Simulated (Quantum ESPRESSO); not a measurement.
Sr$_{2}$O: relaxation of cell and atoms (part 1 of 2)

System: Sr$_{2}$O (P6₃/mmc, 6 atoms in the cell).
Method: Kohn-Sham DFT of a periodic cell, LDA, SPMS 1.0 PBE, no spin polarisation (Quantum ESPRESSO 7.5).

The structure was made by a generator; it need not be a known phase.

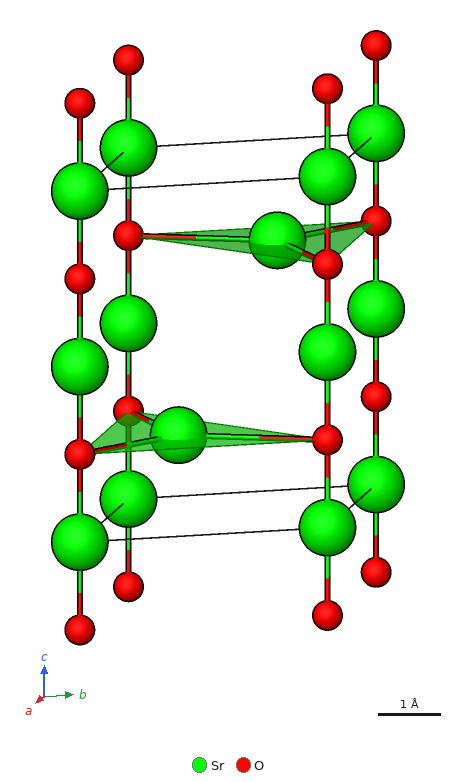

Fig. 1: The structure as given in the input (polyhedral view of the cell of the calculation, seen slightly off an axis; polyhedra are completed across the faces of the cell). An atom can appear more than once, as a periodic image.

The input
```
&CONTROL
  calculation = 'vc-relax'
  prefix = 'pwscf'
  outdir = './tmp'
  pseudo_dir = './pseudo'
  tprnfor = .true.
  tstress = .true.
  disk_io = 'low'
  nstep = 40
  forc_conv_thr = 0.0004
  etot_conv_thr = 1d-05
/
&SYSTEM
  ibrav = 0
  nat = 6
  ntyp = 2
  ecutwfc = 70
  nbnd = 36
  input_dft = 'pz'
  occupations = 'smearing'
  smearing = 'fd'
  degauss = 0.00734986
/
&ELECTRONS
  conv_thr = 1.2d-09
  electron_maxstep = 120
  mixing_beta = 0.5
/
&IONS
  ion_dynamics = 'bfgs'
/
&CELL
  cell_dynamics = 'bfgs'
  press = 0
  press_conv_thr = 0.3
/
ATOMIC_SPECIES
Sr    87.6200 38_Sr_10_2.3_2.5_pbe_n_v1.0.upf
O     15.9990 08_O_6_1.2_1.4_pbe_n_v1.0.upf
CELL_PARAMETERS angstrom
   4.2757420800    0.0000000000    0.0000000000
  -2.1378710400    3.7029012600    0.0000000000
   0.0000000000    0.0000000000    5.8038191900
ATOMIC_POSITIONS angstrom
Sr     2.1378710614    1.2343004077    1.4509547975
Sr    -0.0000000214    2.4686008523    4.3528643925
Sr     0.0000000000    0.0000000000    0.0000000000
Sr     0.0000000000    0.0000000000    2.9019095950
O      0.0000000000    0.0000000000    1.4509547975
O      0.0000000000    0.0000000000    4.3528643925
K_POINTS automatic
4 4 3 0 0 0
```

Run as:
```bash
OMP_NUM_THREADS=1 pw.x -in pw.in > pw.out
```

What the program printed
```
This program is part of the open-source Quantum ESPRESSO suite
     for quantum simulation of materials; please cite
         "P. Giannozzi et al., J. Phys.:Condens. Matter 21 395502 (2009);
         "P. Giannozzi et al., J. Phys.:Condens. Matter 29 465901 (2017);
         "P. Giannozzi et al., J. Chem. Phys. 152 154105 (2020);
          URL
     in publications or presentations arising from this work. More details at

     IMPORTANT: XC functional enforced from input :
     Exchange-correlation= PZ
                           (   1   1   0   0   0   0   0)
     Any further DFT definition will be discarded
     Please, verify this is what you really want

     Message from routine setup:
     using ibrav=0 with symmetry is DISCOURAGED, use correct ibrav instead

     G-vector sticks info
     --------------------
     sticks:   dense  smooth     PW     G-vecs:    dense   smooth      PW
     Sum        1261    1261    361                49079    49079    7243

     Using Slab Decomposition

     bravais-lattice index     =            0
     lattice parameter (alat)  =       8.0800  a.u.
     unit-cell volume          =     620.1034 (a.u.)^3
     number of atoms/cell      =            6
     number of atomic types    =            2
     number of electrons       =        52.00
     number of Kohn-Sham states=           36
     kinetic-energy cutoff     =      70.0000  Ry
     charge density cutoff     =     280.0000  Ry
     scf convergence threshold =      1.2E-09
     mixing beta               =       0.5000
     number of iterations used =            8  plain     mixing
     energy convergence thresh.=      1.0E-05
     force convergence thresh. =      4.0E-04
     press convergence thresh. =      3.0E-01
     Exchange-correlation= PZ
                           (   1   1   0   0   0   0   0)
     nstep                     =           40

     celldm(1)=   8.079982  celldm(2)=   0.000000  celldm(3)=   0.000000
     celldm(4)=   0.000000  celldm(5)=   0.000000  celldm(6)=   0.000000

     crystal axes: (cart. coord. in units of alat)
               a(1) = (   1.000000   0.000000   0.000000 )
               a(2) = (  -0.500000   0.866025   0.000000 )
               a(3) = (   0.000000   0.000000   1.357383 )

     reciprocal axes: (cart. coord. in units 2 pi/alat)
               b(1) = (  1.000000  0.577350 -0.000000 )
               b(2) = (  0.000000  1.154701  0.000000 )
               b(3) = (  0.000000 -0.000000  0.736712 )

     PseudoPot. # 1 for Sr read from file:
     38_Sr_10_2.3_2.5_pbe_n_v1.0.upf
     Pseudo is Norm-conserving + core correction, Zval = 10.0
     Generated using ONCVPSP code by D. R. Hamann
     Using radial grid of 1836 points,  6 beta functions with:
                l(1) =   0
                l(2) =   0
                l(3) =   1
                l(4) =   1
                l(5) =   2
                l(6) =   2

     PseudoPot. # 2 for O  read from file:
     08_O_6_1.2_1.4_pbe_n_v1.0.upf
     Pseudo is Norm-conserving + core correction, Zval =  6.0
     Generated using ONCVPSP code by D. R. Hamann
     Using radial grid of  934 points,  5 beta functions with:
                l(1) =   0
                l(2) =   0
                l(3) =   1
                l(4) =   1
                l(5) =   2

     atomic species   valence    mass     pseudopotential
     Sr               10.00    87.62000     Sr( 1.00)
     O                 6.00    15.99900     O ( 1.00)

     24 Sym. Ops., with inversion, found (12 have fractional translation)

   Cartesian axes

     site n.     atom                  positions (alat units)
         1        Sr     tau(   1) = (   0.5000000   0.2886751   0.3393457  )
         2        Sr     tau(   2) = (  -0.0000000   0.5773503   1.0180372  )
         3        Sr     tau(   3) = (   0.0000000   0.0000000   0.0000000  )
         4        Sr     tau(   4) = (   0.0000000   0.0000000   0.6786915  )
         5        O      tau(   5) = (   0.0000000   0.0000000   0.3393457  )
         6        O      tau(   6) = (   0.0000000   0.0000000   1.0180372  )

     number of k points=     8  Fermi-Dirac smearing, width (Ry)=  0.0073
                       cart. coord. in units 2pi/alat
        k(    1) = (   0.0000000   0.0000000   0.0000000), wk =   0.0416667
        k(    2) = (   0.0000000   0.0000000   0.2455706), wk =   0.0833333
        k(    3) = (   0.0000000   0.2886751   0.0000000), wk =   0.2500000
        k(    4) = (   0.0000000   0.2886751   0.2455706), wk =   0.5000000
        k(    5) = (   0.0000000  -0.5773503   0.0000000), wk =   0.1250000
        k(    6) = (   0.0000000  -0.5773503   0.2455706), wk =   0.2500000
        k(    7) = (   0.2500000   0.4330127   0.0000000), wk =   0.2500000
        k(    8) = (   0.2500000   0.4330127   0.2455706), wk =   0.5000000

     Dense  grid:    49079 G-vectors     FFT dimensions: (  45,  45,  60)

     Check: negative core charge=   -0.000003

     Initial potential from superposition of free atoms

     starting charge      51.9666, renormalised to      52.0000
     Starting wfcs are   28 randomized atomic wfcs +    8 random wfcs

     Self-consistent Calculation

     iteration #  1     ecut=    70.00 Ry     beta= 0.50
     Davidson diagonalization with overlap
     ethr =  1.00E-02,  avg # of iterations =  8.1

     total energy              =    -339.36576915 Ry
     estimated scf accuracy    <       1.50041692 Ry

     iteration #  2     ecut=    70.00 Ry     beta= 0.50
     Davidson diagonalization with overlap
     ethr =  2.89E-03,  avg # of iterations =  3.5

     total energy              =    -339.81783736 Ry
     estimated scf accuracy    <       0.37985333 Ry

     iteration #  3     ecut=    70.00 Ry     beta= 0.50
     Davidson diagonalization with overlap
     ethr =  7.30E-04,  avg # of iterations =  3.8

     total energy              =    -339.88928853 Ry
     estimated scf accuracy    <       0.00614703 Ry

     iteration #  4     ecut=    70.00 Ry     beta= 0.50
     Davidson diagonalization with overlap
     c_bands:  1 eigenvalues not converged
     ethr =  1.18E-05,  avg # of iterations = 11.2

     total energy              =    -339.89004155 Ry
     estimated scf accuracy    <       0.00115787 Ry

     iteration #  5     ecut=    70.00 Ry     beta= 0.50
     Davidson diagonalization with overlap
     ethr =  2.23E-06,  avg # of iterations =  2.9

     total energy              =    -339.89012274 Ry
     estimated scf accuracy    <       0.00003360 Ry

     iteration #  6     ecut=    70.00 Ry     beta= 0.50
     Davidson diagonalization with overlap
     ethr =  6.46E-08,  avg # of iterations =  2.2

     total energy              =    -339.89012902 Ry
     estimated scf accuracy    <       0.00000341 Ry

     iteration #  7     ecut=    70.00 Ry     beta= 0.50
     Davidson diagonalization with overlap
     ethr =  6.56E-09,  avg # of iterations =  2.0

     total energy              =    -339.89012972 Ry
     estimated scf accuracy    <       0.00000032 Ry

     iteration #  8     ecut=    70.00 Ry     beta= 0.50
     Davidson diagonalization with overlap
     ethr =  6.15E-10,  avg # of iterations =  2.6

     total energy              =    -339.89012980 Ry
     estimated scf accuracy    <       0.00000001 Ry

     iteration #  9     ecut=    70.00 Ry     beta= 0.50
     Davidson diagonalization with overlap
     ethr =  2.72E-11,  avg # of iterations =  4.0

     End of self-consistent calculation

          k = 0.0000 0.0000 0.0000 (  6137 PWs)   bands (ev):

   -24.9052 -23.1314 -20.3390 -20.0572 -17.8771 -12.0991  -5.9236  -5.5131
    -5.5131  -2.9884  -2.9884  -2.9768  -2.9768  -2.6864  -2.0583  -1.7482
    -1.7482   2.6775   2.6775   4.9447   8.0170   8.0170  11.2970  11.5322
    14.5956  14.5956  14.6777  16.8063  16.8063  17.6821  19.2449  19.2449
    19.3672  19.3672  19.7530  20.9505

          k = 0.0000 0.0000 0.2456 (  6149 PWs)   bands (ev):

   -24.5895 -23.7606 -20.1544 -20.0656 -16.7460 -14.0966  -5.1529  -5.1529
    -4.1712  -4.1712  -3.2268  -2.5445  -2.2175  -2.2175  -2.2105  -1.8640
    -1.8640   1.5596   3.8619   3.8619   6.4118   6.4118  12.2630  13.4104
    15.0958  15.0958  15.4995  16.1119  16.1119  17.2805  18.1197  19.3726
    19.3726  20.2371  20.2371  20.3907

          k = 0.0000 0.2887 0.0000 (  6139 PWs)   bands (ev):

   -24.8715 -23.1254 -20.2601 -20.1173 -18.0113 -12.0935  -5.9592  -5.6780
    -5.3323  -3.7813  -3.0077  -2.9757  -2.7262  -2.2088  -2.0508  -1.6958
    -1.6195   2.6056   2.9365   4.9028   7.9483   8.0382  11.3307  12.7559
    14.4997  15.3948  15.4197  16.7992  16.8369  16.8419  17.5760  18.6197
    19.0375  19.1824  20.3169  20.9802

          k = 0.0000 0.2887 0.2456 (  6121 PWs)   bands (ev):

   -24.5576 -23.7378 -20.1566 -20.1167 -16.8112 -14.1101  -5.3118  -5.0493
    -4.2976  -4.2819  -3.2317  -2.6863  -2.4254  -2.0677  -1.8479  -1.7389
    -1.7023   1.5522   3.8273   4.0103   6.3750   6.4545  13.2071  13.6676
    14.8071  15.2400  15.7914  16.3354  16.4097  17.7127  18.2582  19.3550
    19.3766  20.0815  20.2051  20.5384

          k = 0.0000-0.5774 0.0000 (  6116 PWs)   bands (ev):

   -24.8371 -23.1192 -20.2168 -20.1320 -18.1550 -12.0880  -5.9618  -5.8233
    -5.1666  -4.1328  -3.0381  -3.0026  -2.6997  -2.3292  -2.0915  -1.4615
    -1.1753   2.5381   3.1929   4.8555   7.8853   8.0656  11.3527  13.3111
    14.5210  15.4332  16.5573  16.8887  17.0686  17.6802  18.0331  18.7857
    19.2458  19.5523  19.7487  19.8224

          k = 0.0000-0.5774 0.2456 (  6132 PWs)   bands (ev):

   -24.5250 -23.7147 -20.1816 -20.1459 -16.8758 -14.1229  -5.4521  -4.9582
    -4.4650  -4.4130  -3.2772  -2.4337  -2.2775  -2.0947  -1.9507  -1.6437
    -1.5401   1.5416   3.8344   4.1672   6.3614   6.5047  13.7796  13.8263
    14.8561  15.4706  15.9061  16.6314  16.9835  18.1502  18.6925  18.8954
    19.7405  19.9954  20.0325  20.4877

          k = 0.2500 0.4330 0.0000 (  6133 PWs)   bands (ev):

   -24.8371 -23.1193 -20.1789 -20.1710 -18.1537 -12.0880  -5.9668  -5.7030
    -5.3890  -3.9695  -3.4671  -2.7478  -2.4577  -2.2235  -1.8304  -1.7637
    -1.4075   2.7326   3.0421   4.8550   7.9334   8.0149  11.3537  13.5687
    13.6501  15.9219  16.5024  16.5801  16.7409  18.3488  18.8871  19.0250
    19.3570  19.4462  19.6567  20.2191

          k = 0.2500 0.4330 0.2456 (  6129 PWs)   bands (ev):

   -24.5250 -23.7147 -20.1653 -20.1622 -16.8755 -14.1230  -5.4541  -5.2555
    -4.2078  -4.1274  -3.2652  -2.5436  -2.4610  -2.3299  -2.0296  -1.4987
    -1.3264   1.5421   3.8975   4.0720   6.4127   6.4861  13.7741  14.1508
    14.1574  15.1692  16.4571  17.1255  17.1370  17.6462  18.3386  19.3681
    19.6001  19.8035  19.9954  20.6773

     the Fermi energy is    15.5868 ev

!    total energy              =    -339.89012981 Ry
     estimated scf accuracy    <          5.3E-10 Ry
     smearing contrib. (-TS)   =      -0.00614008 Ry
     internal energy E=F+TS    =    -339.88398973 Ry

     The total energy is F=E-TS. E is the sum of the following terms:
     one-electron contribution =     -90.36326779 Ry
     hartree contribution      =      76.32996366 Ry
     xc contribution           =     -87.80312176 Ry
     ewald contribution        =    -238.04756384 Ry

     convergence has been achieved in   9 iterations

     Forces acting on atoms (cartesian axes, Ry/au):

     atom    1 type  1   force =     0.00000000    0.00000000   -0.00000000
     atom    2 type  1   force =     0.00000000    0.00000000   -0.00000000
     atom    3 type  1   force =     0.00000000    0.00000000    0.00000000
     atom    4 type  1   force =     0.00000000    0.00000000    0.00000000
     atom    5 type  2   force =     0.00000000    0.00000000    0.00000000
     atom    6 type  2   force =    -0.00000000   -0.00000000    0.00000000

     Total force =     0.000000     Total SCF correction =     0.000000

     Computing stress (Cartesian axis) and pressure
```

Run time: the LDA cell relaxation behind this (6 atoms in its input) took 4.3 min of wall time on one thread of Intel Xeon Platinum 8375C (Ice Lake). The host was shared with other jobs.
